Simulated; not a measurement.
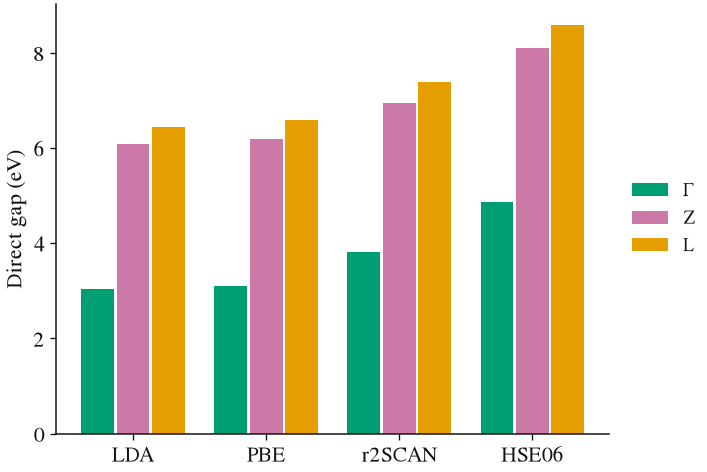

Direct gap at each named k point, by several methods on one cell of corundum-type Ga₂O₃, space group R-3c, 10 atoms in the primitive cell, relaxed with r2SCAN; a = 4.985 Å, c = 13.442 Å (hexagonal axes). All runs are without spin-orbit coupling and carry no moments. In reduced coordinates of the cell that was run, Z is (0.5, 0.5, 0.5) and L is (0.5, 0, 0). The cell is at 9 GPa in PBE. The smallest gap is indirect or lies off these points.

| method | program | Γ (eV) | Z (eV) | L (eV) |
| --- | --- | --- | --- | --- |
| LDA | unnamed code | 3.04 | 6.09 | 6.44 |
| PBE | unnamed code | 3.11 | 6.20 | 6.60 |
| r2SCAN | unnamed code | 3.81 | 6.95 | 7.39 |
| HSE06 | unnamed code | 4.87 | 8.11 | 8.59 |

### One method is left out: PBE0. Predict its row. It was run as: PBE0, built-in PAW set, 4×4×4 k mesh, 420 eV cutoff, fixed occupations.

PBE0 keeps the long-range exact exchange that HSE06 screens off, so it lies above HSE06, here by 0.72 eV at Γ. PBE0 gives 5.59 eV at Γ, 8.87 eV at Z and 9.35 eV at L, which is +2.48 eV from PBE at Γ.

### Does PBE0 open these direct gaps by one amount over PBE?

The shifts are +2.48 eV at Γ, +2.67 eV at Z and +2.75 eV at L, and at points that aren't plotted +2.79 eV (F), +2.80 eV (B) and +2.76 eV (Q): over the named points that both runs hold, a spread of 0.32 eV on a mean of 2.71 eV, so one shift describes them only roughly.

### How do the methods rank at Γ?

From low to high: LDA 3.04, PBE 3.11, r2SCAN 3.81, HSE06 4.87, PBE0 5.59 eV.

Settings. LDA: built-in PAW set, 6×6×6 k mesh, 420 eV cutoff, fixed occupations. PBE: built-in PAW set, 6×6×6 k mesh, 420 eV cutoff, Fermi-Dirac smearing of 0.02 eV. r2SCAN: built-in PAW set, 6×6×6 k mesh, 500 eV cutoff, fixed occupations. HSE06: built-in PAW set, 4×4×4 k mesh, 420 eV cutoff, fixed occupations.

These are five of the 6 methods that were run on this cell. The usual form of Ga2O3 is monoclinic (β). LDA, r2SCAN, HSE06 and PBE0: the PAW data sets were made with another functional. LDA, GGA and most meta-GGA functionals understate gaps. Over all k points computed the smallest gap is 2.78 eV in LDA, 2.85 eV in PBE, 3.55 eV in r2SCAN, 4.62 eV in HSE06 and 5.34 eV in PBE0, from the valence top at a point off the named ones to the conduction bottom at Γ. In reduced coordinates of the cell that was run, F is (0.5, 0.5, 0), B is (0.765, 0.5, 0.235) and Q is (0.632, 0.368, 0).

Wall-clock times with 10 atoms in the input: LDA single point, 1.6 s on 4 threads; PBE band structure, 6.2 s on 2 threads; r2SCAN single point, 8.7 s on 2 threads; HSE06 single point, 1.7 min on one NVIDIA H100 GPU, with 2 threads; PBE0 single point, 1.7 min on one NVIDIA H100 GPU, with 2 threads. They ran on 2 to 4 threads of AMD EPYC 7R13 (Zen 3) or Intel Xeon 6975P-C (Granite Rapids), plus one NVIDIA H100 GPU for 2 of the runs. This isn't a like-for-like benchmark. The hosts were shared with other jobs. The program was a development build.
